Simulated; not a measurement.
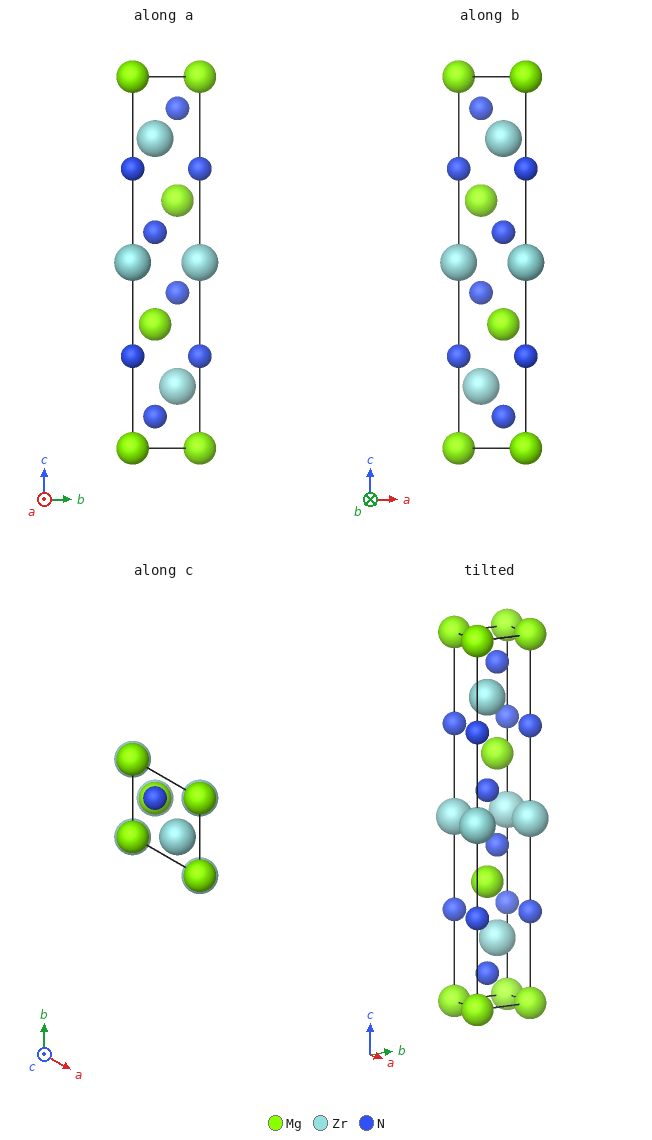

We look at a spheres-only model of the crystal along the a axis, along the b axis, along the c axis and slightly off an axis. The wireframe shows the conventional unit cell.

Lattice parameters: a = 3.1332 Å, b = 3.1332 Å, c = 14.9989 Å, α = 90.000°, β = 90.000°, γ = 120.000°.

Q: Put the structure into a CIF with its space group and independent sites, with free fractional coordinates to two decimals.

A:
```cif
data_structure
_symmetry_space_group_name_H-M 'R -3 m :H'
_symmetry_Int_Tables_number 166
_cell_length_a 3.1332
_cell_length_b 3.1332
_cell_length_c 14.9989
_cell_angle_alpha 90.000
_cell_angle_beta 90.000
_cell_angle_gamma 120.000
_cell_volume 127.52
loop_
_atom_site_label
_atom_site_type_symbol
_atom_site_symmetry_multiplicity
_atom_site_Wyckoff_symbol
_atom_site_fract_x
_atom_site_fract_y
_atom_site_fract_z
_atom_site_occupancy
Mg1 Mg 3 a 0.00 0.00 0.00 1
Zr1 Zr 3 b 0.3333 0.6667 0.1667 1
N1 N 6 c 0.00 0.00 0.25 1
```

Its origin is a structure type filled with these elements by a generator (whether the compound takes this form wasn't checked). The cell was then strained or its atoms displaced on purpose. The program was used for an electronic-structure calculation on it.

At this level of theory the cell isn't at rest (compressed, at 14 GPa), so its distances can differ from those at equilibrium, the more so the softer the solid.

Time and hardware: the HSE06 single point behind this (4 atoms in its input) took 3 min (wall time) on 2 threads (processor not recorded). The program was a development build.
